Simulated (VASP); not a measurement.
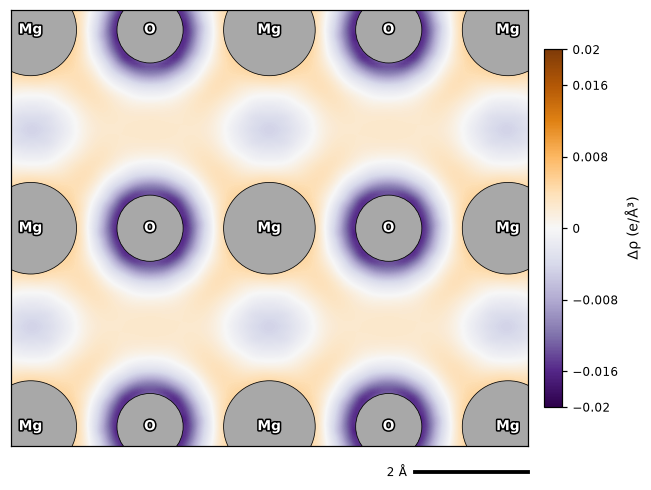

MgO. Difference of the valence pseudo-densities of two functionals at the same geometry, on the (11̄0) plane of the calculation cell: one of PBE and r2SCAN less the other.

Both computed with VASP (plane waves, PAW), on the same k-point mesh. Grey discs cover the atomic cores.

Which was subtracted from which, and what does the map show?

It is PBE less r2SCAN. Against r2SCAN, PBE gives less density around O (−0.012 e/Å³ on average at 0.7 Å from the nucleus).

Of two timed runs behind this (inputs of 4 atoms), the shorter took 43 s of wall time and the longer 2.9 min, on one MPI rank of Intel Xeon Platinum 8175M (Skylake/Cascade Lake). The hosts were shared, so the times are rough.
